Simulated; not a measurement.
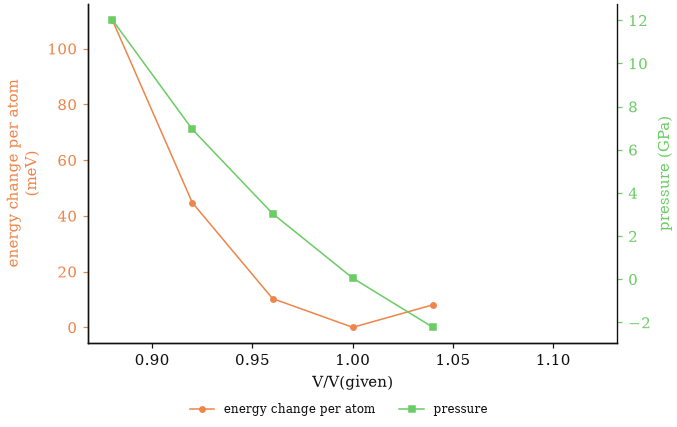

Plotted: energy change per atom and pressure against V/V(given) for Au, space group Fd-3m (No. 227).

Cell as given: a = 4.294 Å, b = 4.294 Å, c = 4.294 Å, α = 60.00°, β = 60.00°, γ = 60.00°; 2 atoms.

How it was computed, with an electronic-structure code: plane-wave DFT, scalar-relativistic PAW made under PBE with cores redone for the functional, no dispersion; the given relaxed cell is scaled uniformly, energy at zero smearing counts from the unscaled cell, pressure at the given Fermi-Dirac smearing is positive in compression. Level: r2SCAN, no spin polarisation.

wave cutoff 500 eV; smearing width 0.1 eV; k mesh 10×10×10.

V(given) is 27.99 Å³/atom.

The points at V/V(given) 1.08 and 1.12 are left out of the plot. What values does the calculation give there?

```csv
V/V(given),energy change per atom (meV),pressure (GPa)
1.08,30,-3.95
1.12,63,-5.23
```

Timing: 7 timed runs behind this (r2SCAN equation of state; inputs of 2 atoms) took 8 to 14 s of wall time each (median 11 s), on one thread of Intel Xeon Platinum 8259CL (Skylake/Cascade Lake). The hosts were shared, and the program was a development build.
